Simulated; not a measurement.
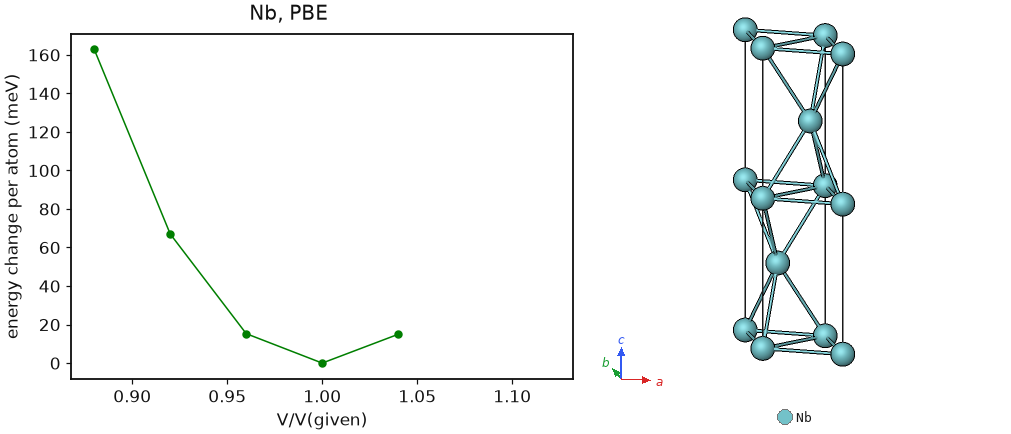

The picture above shows the energy change per atom against V/V(given) for Nb, space group P6_3/mmc (No. 194). The conventional cell is drawn beside the plot.

Cell as given: a = 2.866 Å, b = 2.866 Å, c = 10.509 Å, α = 90.00°, β = 90.00°, γ = 120.00°; 4 atoms.

How it was computed, with an electronic-structure code: plane-wave DFT, scalar-relativistic PAW made under PBE with cores redone for the functional, no dispersion; the given relaxed cell is scaled uniformly, energy at zero smearing counts from the unscaled cell, pressure at the given Fermi-Dirac smearing is positive in compression. Level: PBE, no spin polarisation.

wave cutoff 420 eV; smearing width 0.1 eV; k mesh 17×17×4.

V(given) is 18.69 Å³/atom.

The points at V/V(given) 1.08 and 1.12 are left out of the plot. What values does the calculation give there?

| V/V(given) | energy change per atom (meV) |
| --- | --- |
| 1.08 | 55 |
| 1.12 | 116 |

Timing: 7 timed runs behind this (PBE equation of state; inputs of 4 atoms) needed 16 to 21 s of wall time each (median 17 s), on one thread (processor not recorded). The program was a development build.
